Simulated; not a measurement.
**CH6: molecular dynamics (part 2 of 2)**

The same run, continued: CH6 (disordered cell, 21 atoms in the cell); DFT PBE, scalar-relativistic, plane waves, PAW, no spin polarisation; cutoff 420 eV, 1×1×1 k-mesh, Fermi–Dirac smearing of 0.02 eV. It belongs to a series of runs on one base structure; here: dynamics from the last frame of the run before.

Geometry of the input (Å; fractional positions):
```
6.0659  0.0000  0.0000
0.0000  6.0659  0.0000
0.0000  0.0000  6.0659
H  0.8560  0.9496  0.1403
H  0.8935  0.9678  0.2536
H  0.3643  0.4703  0.9703
H  0.4227  0.5547  0.9045
H  0.9551  0.4026  0.4930
H  0.8821  0.4359  0.4013
C  0.3203  0.9916  0.1272
H  0.2263  0.9702  0.2782
H  0.2795  1.1577  0.0705
H  0.2608  0.8927  -0.0101
H  0.5026  0.9846  0.1525
C  0.4227  0.5225  0.4509
H  0.5703  0.5274  0.3470
H  0.2744  0.4724  0.3574
H  0.3973  0.6860  0.5234
H  0.4556  0.3917  0.5691
C  0.8907  -0.0625  0.6294
H  0.9429  -0.2121  0.5510
H  1.0010  0.0787  0.6062
H  0.8900  -0.0873  0.8096
H  0.7221  -0.0237  0.5895
```

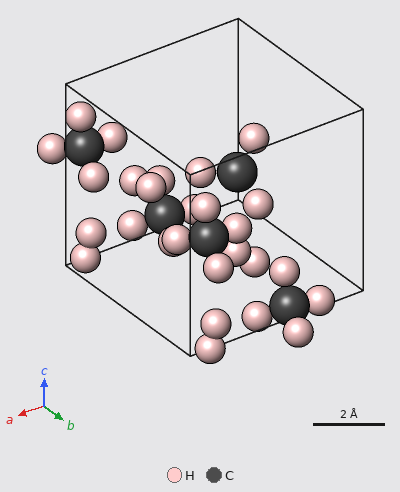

Fig. 1: The geometry at step 222 of the log (spheres-only view of the cell of the calculation, seen at an oblique angle).

```
SCF converged after 7 iterations
Free energy (F): -1042.391186 eV
Harris-Foulkes:  -1042.391186 eV  (|F-HF|=1.25e-10)
Internal energy: -1042.391186 eV  (E = F + TS)
E sigma→0 (E₀):  -1042.391186 eV
Fermi energy:    -1.967101 eV
--- Per-component energies (eV) ---
  E_band       = -255.360354
  E_kinetic    = 513.168710
  E_local      = -1263.573953  (includes V_loc(G=0)·N_el)
  E_nonlocal   = 111.004081
  E_hartree    = 400.584627
  E_xc         = -304.155044
  E_vxc        = -384.279263  (∫ρ·V_xc dr)
  E_paw        = -308.055507  (= ΣΔE_a)
  E_vpaw       = -32.825620  (= ΣTr[D̂ρ^β])
  E_aug_tail   = -0.023375  (compensation charges beyond the density's cutoff)
  E_ewald      = -191.340725
  E_smearing   = -0.000000  (= −TS)
  E_closure    = 0.000000  (closes the sum)
  Σ components = -1042.391186   (vs F -1042.391186, Δ=0.00e0)
--- Forces (eV/Å), atoms counted from 1 ---
  atom   1  H      0.10086207     0.01273289    -0.00208549
  atom   2  H     -0.62642453     0.03938228     0.02367344
  atom   3  H     -0.24185634    -1.54867997    -0.51594496
  atom   4  H      0.25126750     1.48376939     0.45332277
  atom   5  H      0.01657190    -0.03306021     0.17271212
  atom   6  H     -0.17069980    -0.09874678    -0.05265002
  atom   7  C      1.45765734    -0.20772783     0.76734252
  atom   8  H     -0.10913925     0.11518839    -0.08789668
  atom   9  H     -0.07429867    -0.26243081     0.51306727
  atom  10  H     -0.95829486     0.17583423    -0.68071439
  atom  11  H      0.17812006     0.16261430    -0.29227372
  atom  12  C     -0.49258937    -0.12267832     0.09831790
  atom  13  H     -0.81584831     0.38436090     0.46377804
  atom  14  H      0.23342167    -0.06779699    -0.23421765
  atom  15  H      0.52424830     0.56141672    -0.98891173
  atom  16  H      0.73430807    -0.66309053     0.49449883
  atom  17  C      0.24342428    -0.47925035    -0.29927548
  atom  18  H     -0.19426902    -0.11663558     0.21440854
  atom  19  H      0.08072008     0.83331960    -0.47610822
  atom  20  H     -0.44690687    -0.27991159    -0.10551352
  atom  21  H      0.30973486     0.11138527     0.53446378
  max |Σ_I F_I| component: 9.12e-6 eV/Å
--- MD trajectory: 400 steps, t = 0.0 → 200.0 fs ---
  final state: T = 211.1 K   F+E_penalty+E_count = -1042.39118563 eV   E_kin = 0.545696 eV
  conserved energy: peak-to-peak 4.407e-3 eV (2.099e-4 eV/atom) over 200.0 fs
```

Trajectory as extended XYZ (Å, eV, eV/Å), 10 of the 401 frames kept, from step=0 to step=400:
```
21
Lattice="6.0659 0.0000 0.0000 0.0000 6.0659 0.0000 0.0000 0.0000 6.0659" Properties=species:S:1:pos:R:3:forces:R:3 step=0 time_fs=0.0 energy=-1042.49427 temperature=250.0
H     5.1925    5.7603    0.8508   -0.4016  -0.1281  -1.1826
H     5.4197    5.8704    1.5385    0.1889   0.1348   0.8662
H     2.2095    2.8525    5.8856   -0.2272  -0.3905   0.4438
H     2.5639    3.3648    5.4866    0.2303   0.3673  -0.2854
H     5.7933    2.4423    2.9906    0.3935  -0.0746   0.4234
H     5.3509    2.6442    2.4344   -0.3877   0.2217  -0.3633
C     1.9429    6.0152    0.7713    0.3414   0.8255  -0.3142
H     1.3724    5.8850    1.6873    0.1731  -0.4319   0.1339
H     1.6951    7.0227    0.4278    0.1574   0.4870   0.0043
H     1.5818    5.4150   -0.0611    0.1634  -0.6282   0.1850
H     3.0487    5.9728    0.9250   -0.5520  -0.2387  -0.0594
C     2.5642    3.1697    2.7350   -0.1546  -0.2272  -0.2929
H     3.4595    3.1992    2.1049   -0.1070   0.1000  -0.3912
H     1.6645    2.8658    2.1678    0.3176   0.1896  -0.0887
H     2.4102    4.1612    3.1746    0.0174  -0.2016   0.1932
H     2.7639    2.3763    3.4524   -0.1021   0.0508   0.5032
C     5.4032   -0.3793    3.8179   -0.0013   0.6469   1.1010
H     5.7196   -1.2867    3.3424    0.3502  -0.5257  -0.3997
H     6.0723    0.4776    3.6771   -0.0189  -0.1547  -0.4178
H     5.3986   -0.5294    4.9107    0.0251  -0.2259   0.3451
H     4.3799   -0.1435    3.5760   -0.4060   0.2036  -0.4037
21
Lattice="6.0659 0.0000 0.0000 0.0000 6.0659 0.0000 0.0000 0.0000 6.0659" Properties=species:S:1:pos:R:3:forces:R:3 step=44 time_fs=22.0 energy=-1042.33816 temperature=190.2
H     4.8128    5.5141    0.5259    0.2556   0.0378   0.0253
H     4.9874    5.5226    1.2657    0.2579   0.0471  -0.0077
H     2.2889    3.0570    6.0574   -1.8678  -0.5217   0.4346
H     2.9511    3.2323    5.8975    1.8255   0.4872  -0.5585
H     5.4745    2.4800    2.8133    0.3047  -0.1503   0.3958
H     5.2083    2.7797    2.1904   -0.0653   0.1984  -0.3185
C     2.0584    6.0061    0.7494    0.0901   0.2225  -0.9969
H     1.2853    5.9603    1.5070   -0.1707  -0.2412   0.3336
H     2.0760    7.0262    0.3502    0.1949   0.3354   0.1999
H     1.7733    5.4232   -0.1444    0.1865  -0.2775   0.5051
H     3.0670    5.7393    1.1187   -0.6398   0.0003  -0.1067
C     2.4756    3.1694    2.7947   -0.7153   0.1366  -0.1586
H     3.4321    3.3799    2.3113   -0.0670  -0.0440  -0.2609
H     1.6526    3.0590    2.0469    0.5821  -0.0268   0.2565
H     2.2196    4.0513    3.4096    0.1014  -0.4350   0.1836
H     2.5779    2.2282    3.3552   -0.1169   0.3120   0.1223
C     5.4163   -0.3490    3.8181    0.6322   0.6350   0.0421
H     5.7355   -1.1873    3.2319    0.0774  -0.6052  -0.5469
H     6.0345    0.5222    3.6027   -0.0748   0.2530  -0.5055
H     5.6703   -0.5462    4.8400   -0.0851  -0.4908   1.1547
H     4.3706   -0.1410    3.7387   -0.7054   0.1272  -0.1935
21
Lattice="6.0659 0.0000 0.0000 0.0000 6.0659 0.0000 0.0000 0.0000 6.0659" Properties=species:S:1:pos:R:3:forces:R:3 step=89 time_fs=44.5 energy=-1042.39619 temperature=212.5
H     5.1931    5.4852    0.3002    0.0939  -0.1199   0.9565
H     5.3342    5.3513    1.0656   -0.2276   0.2536  -0.6973
H     2.4435    3.1878    6.2056   -0.9378   0.2666   0.4783
H     3.0788    3.0141    5.9014    0.8565  -0.2800  -0.5361
H     5.7620    2.6696    2.7415   -0.0135  -0.0262   0.0354
H     5.3288    3.0233    2.2351   -0.1478  -0.0547   0.0851
C     2.1200    6.0119    0.6969    1.2520  -0.7718  -1.2775
H     1.1818    6.0538    1.2056   -0.7816   0.1413   0.3989
H     2.4556    6.9966    0.3383   -0.0678   0.0104   0.2699
H     2.0270    5.3733   -0.2229    0.0011   0.3716   0.7639
H     2.8843    5.5473    1.3490   -0.1975   0.2921  -0.2311
C     2.3350    3.1532    2.8898   -0.8338   0.0001  -0.0069
H     3.3022    3.4813    2.5169    0.2954  -0.0374  -0.3346
H     1.5366    3.2658    2.1139    0.7338  -0.2014   0.2176
H     2.0488    3.8585    3.6925    0.1362  -0.4655   0.1361
H     2.4004    2.0936    3.2115   -0.1033   0.5873   0.0090
C     5.3969   -0.3360    3.8012    1.0561   0.0832  -0.7516
H     5.6793   -1.1576    3.1600   -0.0580  -0.5270  -0.3558
H     5.9738    0.5110    3.4665    0.0783   0.7351  -0.4356
H     5.8076   -0.5395    4.7689   -0.1285  -0.4023   1.0836
H     4.3539   -0.1455    3.7634   -1.0062   0.1447   0.1923
21
Lattice="6.0659 0.0000 0.0000 0.0000 6.0659 0.0000 0.0000 0.0000 6.0659" Properties=species:S:1:pos:R:3:forces:R:3 step=133 time_fs=66.5 energy=-1042.48955 temperature=249.0
H     5.3279    5.5861    0.5770   -0.0780   0.0531   0.0424
H     5.3971    5.6062    1.3417   -0.1393   0.0397  -0.3440
H     2.7232    3.2832    6.3196   -0.1815  -0.8016  -0.9478
H     2.6635    2.7970    5.6799    0.0381   0.8308   1.0936
H     5.8951    2.8823    2.6882   -0.7324  -0.0478   0.2055
H     5.1176    2.8903    2.8047    0.6150  -0.0539  -0.0660
C     2.2395    6.0279    0.6150    1.8691  -1.5329  -0.5325
H     1.2237    6.1248    0.8979   -1.2899   0.5215   0.0157
H     2.7840    6.9582    0.3781   -0.3223  -0.1582   0.0908
H     2.3366    5.2954   -0.2350   -0.1695   0.8100   0.4847
H     2.7105    5.4986    1.4647    0.2040   0.4144  -0.1293
C     2.2417    3.1073    2.9945   -0.4752  -0.1388  -0.2160
H     3.3029    3.3794    2.8056   -0.1860  -0.0647  -0.1370
H     1.5728    3.5242    2.1858    0.7514  -0.4218   0.4081
H     1.9306    3.5987    3.9459    0.1742  -0.4592  -0.2886
H     2.1602    1.9911    3.0304   -0.0307   0.8932   0.0609
C     5.3751   -0.3117    3.7149    0.6649  -0.3043  -0.8754
H     5.5753   -1.1071    3.0012    0.1768  -0.4028  -0.0351
H     5.8316    0.5691    3.3051    0.2920   0.8448  -0.2143
H     5.8633   -0.5532    4.6440   -0.0421  -0.1973   0.8856
H     4.3228   -0.1880    3.7353   -1.1386   0.1756   0.4990
21
Lattice="6.0659 0.0000 0.0000 0.0000 6.0659 0.0000 0.0000 0.0000 6.0659" Properties=species:S:1:pos:R:3:forces:R:3 step=178 time_fs=89.0 energy=-1042.50869 temperature=256.9
H     5.0975    5.8991    0.4211    0.3407  -0.1976  -1.0319
H     4.9895    6.0438    1.1295    0.0498   0.1405   1.0013
H     2.7062    3.1130    6.3872   -1.4660  -0.2604  -0.6195
H     1.9915    2.9675    6.0265    1.4457   0.2503   0.6224
H     5.4601    2.9741    3.0605   -0.0037  -0.1037   0.2657
H     5.0871    2.4816    3.5195    0.2037   0.2025  -0.2362
C     2.4446    6.0415    0.5191    1.3156  -1.0426   0.0457
H     1.3855    6.1742    0.5503   -1.2230   0.4583  -0.4607
H     3.0315    6.9687    0.3612   -0.5031  -0.3619  -0.0554
H     2.7275    5.2317   -0.2075   -0.2589   0.8490   0.3532
H     2.6566    5.6217    1.5104    0.3601   0.1874   0.0724
C     2.2001    3.0194    3.0652   -0.4488  -0.4877  -0.2731
H     3.3078    2.9933    3.1579   -0.3302   0.2896  -0.1583
H     1.8467    3.7370    2.2730    0.4350  -0.6090   0.6586
H     1.7781    3.3159    4.0577    0.1544  -0.2525  -0.4786
H     1.8984    1.9701    2.7863    0.0297   0.9560   0.3160
C     5.3358   -0.2577    3.6586   -0.1457  -1.1765  -0.5221
H     5.6183   -1.0994    3.0104    0.4096  -0.0516   0.0814
H     5.6857    0.6457    3.2304    0.6187   1.1164  -0.4779
H     5.7217   -0.3951    4.6626    0.0339  -0.0590   0.4812
H     4.2701   -0.2638    3.6042   -1.0175   0.1523   0.4158
21
Lattice="6.0659 0.0000 0.0000 0.0000 6.0659 0.0000 0.0000 0.0000 6.0659" Properties=species:S:1:pos:R:3:forces:R:3 step=222 time_fs=111.0 energy=-1042.58958 temperature=287.3
H     5.5190    6.2725    0.1626    0.0481  -0.0376   0.0905
H     5.2954    6.2385    0.8885   -0.0193  -0.0684   0.2174
H     2.2531    2.9897    6.6585   -0.3276   0.0655  -0.2640
H     1.6807    3.1142    6.1575    0.4198  -0.0534   0.1084
H     5.3504    3.1543    3.9248   -0.0777   0.4991  -0.0244
H     5.3873    2.4199    3.7986   -0.0265  -0.4626  -0.1211
C     2.5800    6.0585    0.4275    1.1666   0.0706   0.0260
H     1.5227    6.0498    0.2154   -0.6762  -0.0044  -0.5028
H     3.0051    7.0696    0.2031   -0.3146  -0.6608   0.0044
H     3.1371    5.2552   -0.1329   -0.5888   0.7025   0.5066
H     2.6441    5.9008    1.5106    0.3054  -0.1102  -0.0240
C     2.1329    2.9044    3.1535    0.0054  -0.7542  -0.2705
H     3.1794    2.5603    3.3450   -0.3065   0.6140  -0.0786
H     2.0816    3.8405    2.5320    0.0917  -0.7686   0.7194
H     1.6332    3.0111    4.1570    0.2592   0.0180  -0.7464
H     1.6925    2.0410    2.5689    0.0094   0.9262   0.6080
C     5.2645   -0.2110    3.5877   -0.6407  -1.2544   0.1408
H     5.7034   -1.1448    3.1986    0.4113   0.3600  -0.0702
H     5.5844    0.6974    3.1321    0.6500   0.7491  -0.6482
H     5.4253   -0.1509    4.6618    0.2527   0.0313   0.3954
H     4.2015   -0.3292    3.4432   -0.6419   0.1382  -0.0668
21
Lattice="6.0659 0.0000 0.0000 0.0000 6.0659 0.0000 0.0000 0.0000 6.0659" Properties=species:S:1:pos:R:3:forces:R:3 step=267 time_fs=133.5 energy=-1042.35012 temperature=195.5
H     6.0467    6.4325    0.4444   -0.5798  -0.3934   0.5599
H     5.6519    6.1474    1.0642    0.2767   0.3084  -0.7721
H     1.6385    2.9950    6.6592   -0.5554  -0.3510   1.5276
H     1.9377    3.1478    6.0270    0.6912   0.3440  -1.4093
H     5.1036    3.1384    4.3687   -0.2918   0.1324   0.1368
H     5.5248    2.7784    3.8722    0.1921  -0.2599  -0.2978
C     2.6863    6.0820    0.3436    1.1489   1.1423  -0.6025
H     1.7070    5.8215   -0.0167   -0.5307  -0.4157  -0.3142
H     2.9222    7.0986   -0.0842   -0.1643  -0.7511   0.3162
H     3.4778    5.3820   -0.0249   -0.5763   0.2823   0.5274
H     2.6349    6.2066    1.4246    0.2477  -0.3084   0.1234
C     2.0797    2.7880    3.3008   -0.1324  -0.8638  -0.3055
H     3.0590    2.2404    3.2982   -0.3468   0.7468   0.1118
H     2.1699    3.8572    3.0008    0.0420  -0.6944   0.3605
H     1.6211    2.6466    4.3278    0.2708   0.2842  -1.0467
H     1.4831    2.2322    2.5095    0.1848   0.6409   0.8383
C     5.1887   -0.1577    3.4776   -0.8465  -1.1230   1.2645
H     5.7277   -1.1075    3.3724    0.3604   0.4140  -0.2417
H     5.5314    0.7022    2.9699    0.7472   0.8226  -0.9022
H     5.1759    0.1109    4.5404    0.2029  -0.0281   0.3768
H     4.1526   -0.3674    3.2285   -0.3407   0.0709  -0.2514
21
Lattice="6.0659 0.0000 0.0000 0.0000 6.0659 0.0000 0.0000 0.0000 6.0659" Properties=species:S:1:pos:R:3:forces:R:3 step=311 time_fs=155.5 energy=-1042.46879 temperature=240.5
H     6.0500    6.1749    0.3758   -0.3489  -0.1431   0.2506
H     5.4201    6.0285    0.8114    0.5337   0.1450  -0.3375
H     1.5664    3.1161    6.5995   -0.6184   0.1220   0.3723
H     2.2313    3.0097    6.3079    0.6912  -0.1202  -0.3075
H     4.6871    2.9190    4.0971    0.3476  -0.0149  -0.2511
H     5.4133    2.9021    3.8445   -0.2509  -0.0032   0.0770
C     2.8104    6.1047    0.2744    0.6488   1.2689  -1.0661
H     2.0361    5.5172   -0.2027   -0.3463  -0.5171   0.0098
H     2.8770    7.0429   -0.3541   -0.0715  -0.6512   0.6401
H     3.8145    5.6180    0.1517   -0.7737   0.0917   0.4999
H     2.5341    6.4014    1.2879    0.2142  -0.2884   0.0575
C     2.0372    2.6960    3.4395   -0.4108  -0.4262   0.0514
H     2.9870    2.1393    3.1966   -0.6198   0.6316   0.2350
H     2.1950    3.7913    3.5242    0.0904  -0.5991  -0.0692
H     1.6403    2.3035    4.4315    0.2451   0.4143  -1.1479
H     1.3080    2.5055    2.5867    0.5642   0.1443   0.9340
C     5.1331   -0.0678    3.4420   -0.2739  -0.9022   1.0550
H     5.8013   -0.9455    3.3855   -0.1124   0.3835  -0.1330
H     5.5005    0.7956    2.9422    0.5023   0.6817  -0.8212
H     5.0596    0.2408    4.5000    0.0109  -0.2414   0.0218
H     4.1354   -0.3444    3.0918   -0.0217   0.0240  -0.0707
21
Lattice="6.0659 0.0000 0.0000 0.0000 6.0659 0.0000 0.0000 0.0000 6.0659" Properties=species:S:1:pos:R:3:forces:R:3 step=356 time_fs=178.0 energy=-1042.49478 temperature=250.8
H     6.3146    5.7537    0.1798    0.7978  -0.1548  -0.0339
H     5.6346    6.0127    0.3132   -0.6749   0.2311   0.2609
H     1.9002    3.2725    6.7986    0.5423  -0.3816  -0.2142
H     2.4740    2.7993    6.5782   -0.5046   0.3503   0.0961
H     4.6675    2.7432    3.2746    0.4949   0.2878   0.3965
H     5.2893    3.0100    3.6628   -0.3994  -0.1205  -0.3775
C     2.8491    6.1134    0.2240    0.7314   0.3207  -0.6311
H     2.3630    5.2379   -0.2251   -0.0795  -0.1181   0.2026
H     2.8707    6.9070   -0.5631   -0.1341  -0.3649   0.6189
H     3.9315    5.8330    0.4173   -0.8572   0.1717   0.1368
H     2.3319    6.4588    1.1288    0.1881  -0.1393  -0.1463
C     1.9603    2.6498    3.5781   -0.6129  -0.2597   0.3696
H     2.8843    2.1460    3.1660   -0.8139   0.5179   0.3072
H     2.1884    3.6336    4.0161    0.2466  -0.1704  -0.2649
H     1.5347    2.0415    4.4449    0.3342   0.4772  -1.1506
H     1.1843    2.8209    2.7686    0.7266  -0.3976   0.7145
C     5.1009    0.0090    3.4301    0.1046  -0.8260   0.0586
H     5.8278   -0.7971    3.2486   -0.1915  -0.0422   0.0536
H     5.4634    0.8784    2.9330    0.3125   0.8488  -0.7658
H     5.1194    0.2678    4.4921   -0.3241  -0.2767   0.0538
H     4.1157   -0.2707    3.0325    0.1132   0.0465   0.3153
21
Lattice="6.0659 0.0000 0.0000 0.0000 6.0659 0.0000 0.0000 0.0000 6.0659" Properties=species:S:1:pos:R:3:forces:R:3 step=400 time_fs=200.0 energy=-1042.39119 temperature=211.1
H     6.7117    5.7937    0.3748    0.1009   0.0127  -0.0021
H     5.9722    5.8627    0.2574   -0.6264   0.0394   0.0237
H     2.6190    3.3243    6.8216   -0.2419  -1.5487  -0.5159
H     2.5073    2.5470    6.5847    0.2513   1.4838   0.4533
H     4.8728    2.8608    2.8109    0.0166  -0.0331   0.1727
H     5.2428    3.4198    3.1739   -0.1707  -0.0987  -0.0526
C     2.8561    6.0855    0.2115    1.4577  -0.2077   0.7673
H     2.6704    5.0139   -0.0006   -0.1091   0.1152  -0.0879
H     2.8128    6.6975   -0.7109   -0.0743  -0.2624   0.5131
H     3.9200    6.0973    0.6679   -0.9583   0.1758  -0.6807
H     2.1765    6.3989    1.0193    0.1781   0.1626  -0.2923
C     1.8594    2.6530    3.7119   -0.4926  -0.1227   0.0983
H     2.7496    2.2115    3.1782   -0.8158   0.3844   0.4638
H     2.1770    3.4475    4.4030    0.2334  -0.0678  -0.2342
H     1.3221    1.9022    4.3745    0.5242   0.5614  -0.9889
H     1.1355    3.1276    2.9860    0.7343  -0.6631   0.4945
C     5.0842    0.0264    3.3488    0.2434  -0.4792  -0.2993
H     5.7441   -0.8009    3.0422   -0.1943  -0.1166   0.2144
H     5.4702    0.8529    2.7779    0.0807   0.8333  -0.4761
H     5.2593    0.2673    4.4087   -0.4469  -0.2799  -0.1055
H     4.0507   -0.1899    3.0230    0.3097   0.1114   0.5345
```

Summary:

- outcome: finished
- mean temperature over the second half: 236 K
- trajectory: 400 steps, 200 fs
- ensemble: nve
- temperature in the input: 250.0 K
- time step: 0.5 fs
- electrons treated: 30
- potential energy (free energy of the electrons) (last step): −1042.3912 eV
- Fermi energy (last step): −1.967 eV
- largest force (length of the vector) (last step): 1.660 eV/Å
- hardware: 1 thread of INTEL XEON PLATINUM @ 2.30GHz (Emerald Rapids), 24 GiB of memory available, shared host
- wall time: 2.9 min
- peak memory: 0.39 GiB

Remarks:

The input asks for low accuracy. The k-point mesh may be coarse for a cell of this size, so the results may not be converged. So short a trajectory is not equilibrated.
